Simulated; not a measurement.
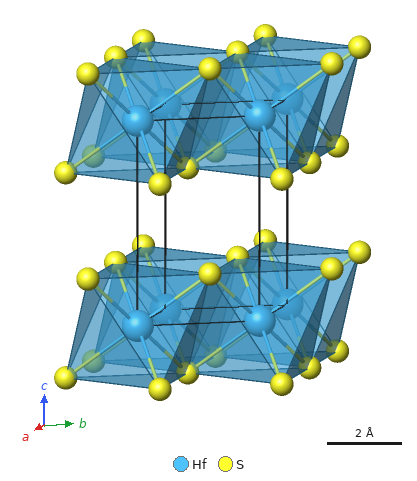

A polyhedral rendering, viewed slightly off an axis. One conventional unit cell is outlined, and atoms on its boundary appear in each equivalent place. A few atoms beyond the faces are included.

HfS₂, cadmium iodide (CdI₂, 1T) type, space group P-3m1 (No. 164), a = 3.485 Å, b = 3.485 Å, c = 5.643 Å, α = 90.00°, β = 90.00°, γ = 120.00°. The structure was taken from a structure type filled with these elements by a generator (whether the compound takes this form wasn't checked). The cell was then strained or its atoms displaced on purpose. It was run through an electronic-structure code as a DFT input.

This one geometry was computed with an electronic-structure code (DFT, plane waves, PAW) at three levels of theory: PBE, r2SCAN and HSE06.

**How does the band gap change with the level of theory?**

PBE: a gap of 0.45 eV, indirect; r2SCAN: a gap of 0.75 eV, indirect; HSE06: a gap of 1.19 eV, indirect.

**Collect the results in a table.**

| level | cutoff (eV) | k-mesh of the run's cell | gap (eV) | pressure (GPa) |
| --- | --- | --- | --- | --- |
| PBE | 420 | 12×12×4 | 0.45 | 9.6 |
| r2SCAN | 500 | 12×12×4 | 0.75 | 8.8 |
| HSE06 | 420 | 6×6×4 | 1.19 | 9.0 |

Gaps are taken on the k-mesh, the band path or extra points of each run.

Wall times with 3 atoms in the input: PBE single point, 4.2 s; r2SCAN single point, 8.1 s; HSE06 single point, 2.1 min. They ran on 4 threads of Intel Xeon at 2.5 GHz (Skylake/Cascade Lake). This isn't a like-for-like benchmark. The hosts were shared with other jobs. The program was a development build.
